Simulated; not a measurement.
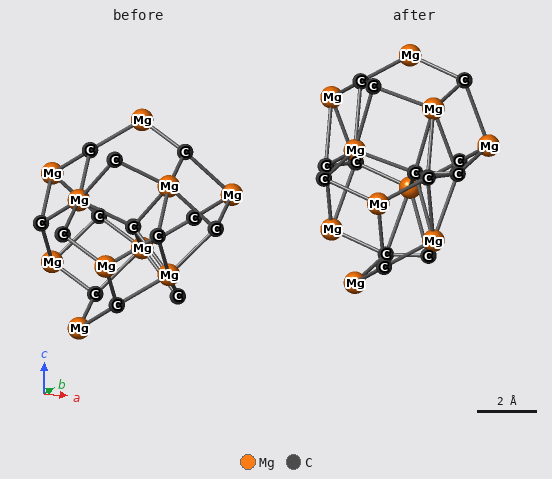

The structure of solid Mg$_{2}$C$_{3}$ (built on the corundum_167 type) (coarse preliminary run) before (left) and after (right) a relaxation, at one scale.

Style: ball-and-stick. Shown: the atoms within 4.2 Å of the atom that moves most (axes of the conventional cell (3 times the calculation's cell)), slightly off an axis. Lengths and directions refer to the drawn axes.

Case: corundum type (R-3c, No. 167).

All numbers below come from an electronic-structure code, DFT PBE, scalar-relativistic, plane waves, PAW. Settings: plane-wave cutoff 420 eV; k-point mesh 6 × 6 × 6; occupations gaussian; smearing width 0.1 eV; no spin polarisation; cell and atoms relaxed; force threshold 0.04 eV/Å; at most 70 steps.

**Describe what moved and what it gained.**

The largest moves relative to the cell, 0.60 Å, are those of C atoms. By element the largest moves are C 0.60 Å, Mg 0.41 Å. Cell: a = b 5.470 → 4.777 Å (−12.7 %), c 14.933 → 18.217 Å (+22.0 %). Volume −7.0 %. Some distances before and after: C–C 2.901 → 1.495 Å, C–Mg 2.266 → 2.432 Å, C–Mg 2.131 → 2.193 Å. New bonds form: C–C (2.90 → 1.50 Å). Bond angles that change, for instance: Mg–C–Mg 84.7° → 138.4°, C–Mg–C 164.2° → 129.9°, Mg–C–Mg 120.4° → 91.9°. The space group stays R-3c (No. 167). After 13 accepted moves (15 points after the start) the energy has fallen by 1731 meV per atom. Largest force component: 0.67 eV/Å at the start, 0.008 eV/Å at the end. Pressure: 6.06 GPa at the start and 0.00 GPa at the end. At 2 points the geometry stayed and the basis and grid were re-selected for the new cell (energy shift of 9.1 meV per atom at most each time).

Timing: the PBE cell relaxation behind this (10 atoms in its input) took 2.3 min on one thread of Intel Xeon Platinum 8375C (Ice Lake), with a peak memory of 0.51 GiB. Launch command: `dft run input.yaml --threads 1 --pin off --max-ram 2560MiB --backend cpu --events-out ev --progress --plain --runs-dir out`. The host was shared, and the program was a development build.
